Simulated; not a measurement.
**Run report: CaO, single-point calculation**

CaO (4 atoms in the cell), computed with DFT, PBE, plane waves, PAW, no spin polarisation.

The structure was built on a prototype by a generator. The geometry comes from this level: r2SCAN.

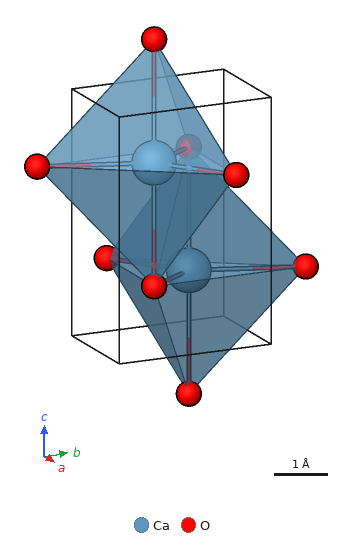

The structure as given in the input (polyhedral view of the cell of the calculation, seen slightly off an axis; polyhedra are completed across the faces of the cell).

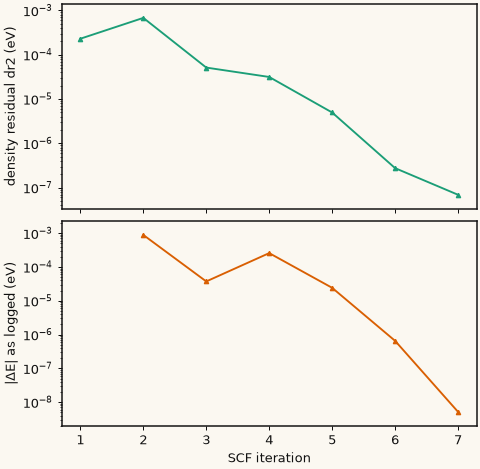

Convergence of the self-consistent field: density residual dr2 and size of the energy change against the SCF iteration. The residual comes down, with one marked jump up, by a factor of about 3, at step 2.

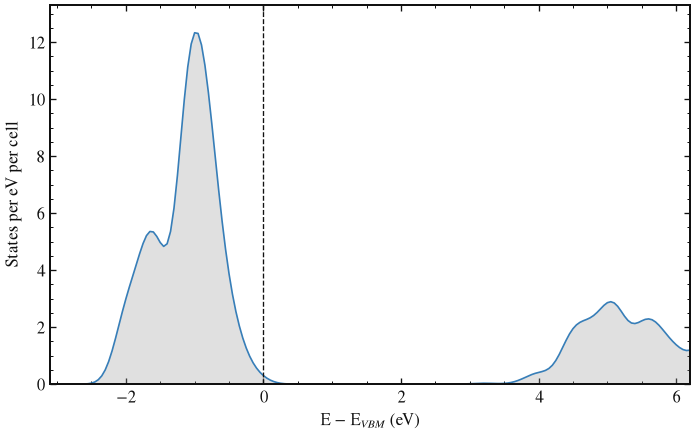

Density of states (the curve is built from the levels of the k mesh with Gaussians 0.4 eV wide, which also blur the band edges), with energies from the valence-band top. There is a gap of 3.21 eV on the k-point mesh. Small ripples come from the finite k-point mesh.

These pictures come from the run below.

**Input**
```yaml
crystal:
  lattice:
    - [3.9810268818, 0.0, 0.0]
    - [-1.9905134409, 3.4476704128, 0.0]
    - [0.0, 0.0, 4.7701152067]
  atoms:
    - { symbol: Ca, position: [0.3333333333, 0.6666666667, 0.25] }
    - { symbol: Ca, position: [0.6666666667, 0.3333333333, 0.75] }
    - { symbol: O, position: [0.6666666667, 0.3333333333, 0.25] }
    - { symbol: O, position: [0.3333333333, 0.6666666667, 0.75] }
kpoints:
  mp_grid: { grid: [6, 6, 4] }
hamiltonian:
  xc: pbe
scf:
  occupations: { method: fixed }
  n_extra_bands: 5
output:
  forces: true
  stress: true
  eigenvalues: true
```

Launched with:
```bash
dft run input.yaml --threads 4 --pin off --max-ram 3686MiB --backend cpu --events-out ev --progress --plain --runs-dir out
```

**Output**
```
scf.n_extra_bands = 5 over 16 filled bands (N_el = 32.0): the run solves 21 bands
Engine: dft, aarch64-unknown-linux-gnu
Pseudopotentials: kind: paw
Pseudopotential: Ca, paw, valence charge 10, recommended cutoff 420 eV (normal), Ca.paw
Pseudopotential: O, paw, valence charge 6, recommended cutoff 420 eV (normal), O.paw
Functional definition: PBE
  parameter kappa = 0.804
  parameter beta = 0.06672455060314922
  exchange = pbe_x(kappa = kappa, mu = beta*pi^2/3)
  correlation = pbe_c(beta = beta)
Crystal: 4 atoms, lattice volume = 65.471 Å³
Basis set: ecut = 420 eV, 1311 PW (Γ), exchange–correlation on 54×54×64 points (8 copies of the dense FFT grid, shifted against one another)
Bands: 21, of which v1, the nominal top of the filled ones, is band 16 counted from 1 (15 counted from 0)
Symmetry: 24 space group operations
Space group: P63/mmc (ITA 194), of the structure as read, at distance tolerance 4.0e-5 Å
k-points: 21 of 144
Non-local potential: Ca, projectors of the file, l = 0: 3, l = 1: 2, l = 2: 2
Non-local potential: O, projectors of the file, l = 0: 2, l = 1: 2, l = 2: 1
PAW form: soft (Blöchl's): semilocal exchange-correlation on the pseudo side does not see the compensation charge
PAW one-centre angular grid: Ca, 110 points (default); XC on 64 Gauss nodes
PAW one-centre angular grid: O, 110 points (default); XC on 64 Gauss nodes
Initial density: superposition of atomic densities (neutral atoms: chi_scale 0, normalization atom), corrected by the library's trained network
Initial wavefunctions: pseudopotential atomic-orbital guess
Functional: x = pbe(κ = 0.804, μ = 0.2195149727645171), c = pbe(β = 0.06672455060314922)
SCF iter   1: F=—  HF=-4775.179063 eV  |F-HF|=—  |Δ(HF+E_count)|=         —  Δρ=8.25e-4  dr2=2.30e-4  ethr=1.77e-3  ⟨swp⟩=4.1  Hψ=1915  notcnv=0  defer=49
preconditioner: auto → Resta (q_TF=auto, 2.421 Å⁻¹)  ε∞=3.0  [insulator: Δε(μ)=3.203 eV  Ē_g=17.115 eV  n_scr=20 (ndim 8)  ℏωp=24.3 eV  f_vac=0.107  ε∞_Penn≈3.0]
SCF iter   2: F=—  HF=-4775.179952 eV  |F-HF|=—  |Δ(HF+E_count)|=   8.89e-4  Δρ=1.04e-3  dr2=6.79e-4  ethr=7.19e-7  ⟨swp⟩=2.6  Hψ=1048  notcnv=0  defer=63
SCF iter   3: F=—  HF=-4775.179989 eV  |F-HF|=—  |Δ(HF+E_count)|=   3.74e-5  Δρ=3.83e-4  dr2=5.13e-5  ethr=7.19e-7  ⟨swp⟩=2.0  Hψ=625  notcnv=0  defer=63
SCF iter   4: F=—  HF=-4775.179731 eV  |F-HF|=—  |Δ(HF+E_count)|=   2.58e-4  Δρ=2.62e-4  dr2=3.15e-5  ethr=1.60e-7  ⟨swp⟩=2.6  Hψ=759  notcnv=0  defer=46
SCF iter   5: F=—  HF=-4775.179755 eV  |F-HF|=—  |Δ(HF+E_count)|=   2.42e-5  Δρ=8.89e-5  dr2=4.97e-6  ethr=9.86e-8  ⟨swp⟩=2.0  Hψ=576  notcnv=0  defer=53
SCF iter   6: F=—  HF=-4775.179756 eV  |F-HF|=—  |Δ(HF+E_count)|=   6.52e-7  Δρ=1.91e-5  dr2=2.76e-7  ethr=1.55e-8  ⟨swp⟩=2.0  Hψ=539  notcnv=0  defer=55
SCF iter   7: F=-4775.179756 eV  HF=-4775.179756 eV  |F-HF|=5.28e-8  |Δ(HF+E_count)|=   5.15e-9  Δρ=9.25e-6  dr2=6.91e-8  ethr=3.13e-10  ⟨swp⟩=10.2  Hψ=2572  notcnv=0
SCF 1 converged in 7 iterations: F = -4775.179756 eV  dr2 = 6.91e-8
  greatest PAW one-centre occupation: 0.995 electrons in one spin orbital (limit 2), on the Ca atom at site 1 (counted from 0), in its partial waves of l = 0
SCF converged after 7 iterations
Free energy (F): -4775.179756 eV
Harris-Foulkes:  -4775.179756 eV  (|F-HF|=5.28e-8)
Internal energy: -4775.179756 eV  (E = F + TS)
E sigma→0 (E₀):  -4775.179756 eV
Fermi energy:    5.919242 eV
--- Per-component energies (eV) ---
  E_band       = -258.785645
  E_kinetic    = 912.499338
  E_local      = -2170.195883  (includes V_loc(G=0)·N_el)
  E_nonlocal   = 223.228131
  E_hartree    = 756.080854
  E_xc         = -426.276980
  E_vxc        = -536.236239  (∫ρ·V_xc dr)
  E_paw        = -2032.712135  (= ΣΔE_a)
  E_vpaw       = -200.243181  (= ΣTr[D̂ρ^β])
  E_aug_tail   = 0.004856  (compensation charges beyond the density's cutoff)
  E_ewald      = -2037.807938
  E_smearing   = -0.000000  (= −TS)
  E_closure    = 0.000000  (closes the sum)
  Σ components = -4775.179756   (vs F -4775.179756, Δ=0.00e0)
--- Forces (eV/Å), atoms counted from 1 ---
  atom   1  Ca    -0.00000000     0.00000000    -0.00000000
  atom   2  Ca    -0.00000000    -0.00000000     0.00000000
  atom   3  O      0.00000000    -0.00000000     0.00000000
  atom   4  O      0.00000000     0.00000000    -0.00000000
  max |Σ_I F_I| component: 6.48e-17 eV/Å
--- Stress (GPa, compression-positive) ---
        1.610858       0.000000      -0.000000
        0.000000       1.610858       0.000000
       -0.000000       0.000000       2.098111
  P = ⅓ Tr σ = 1.7733 GPa (17.733 kbar)
--- Band table (eV; the first three rows and the last of 21) ---
  k-point 0: bands = ["-31.7026", "-31.5676", "-13.0500", "-12.8024", "-12.8024", "-12.6017", "-12.6017", "-12.4638", "-9.5122", "-9.3337", "4.7178", "4.7178", "4.7615", "4.7615", "4.8335", "5.9192", "9.1245", "12.0809", "12.0809", "13.6689", "13.7105"]
  k-point 1: bands = ["-31.6825", "-31.5871", "-13.0700", "-12.7726", "-12.7726", "-12.6806", "-12.6307", "-12.6307", "-9.2531", "-9.1545", "4.5106", "4.6688", "4.6688", "4.6925", "4.6925", "5.1200", "9.7113", "12.5671", "12.6382", "12.6382", "14.2752"]
  k-point 2: bands = ["-31.6345", "-31.6345", "-12.9809", "-12.9809", "-12.7013", "-12.7013", "-12.7013", "-12.7013", "-8.9938", "-8.9938", "4.3370", "4.3370", "4.6236", "4.6236", "4.6236", "4.6236", "10.9295", "10.9295", "13.7263", "13.7263", "13.7263"]
  k-point 20: bands = ["-31.6189", "-31.6189", "-13.5099", "-13.5099", "-12.8019", "-12.8019", "-12.4975", "-12.4975", "-8.4765", "-8.4765", "3.9425", "3.9425", "4.9889", "4.9889", "4.9987", "4.9987", "10.6913", "10.6913", "13.4138", "13.4138", "13.9702"]
```

**Key numbers**

- outcome: converged
- space group (tolerance 0.01 Å): P6₃/mmc (194)
- electrons treated: 32
- free energy: −4775.1798 eV
- Fermi energy: 5.919 eV
- gap on the k-point mesh: 3.21 eV
- pressure: 1.77 GPa
- largest force (length of the vector): under 0.001 eV/Å
- hardware: 4 threads of Arm Neoverse N1, 98 GiB of memory available, shared host
- wall time: 1 s (CPU time 3 s)
- peak memory: 0.33 GiB
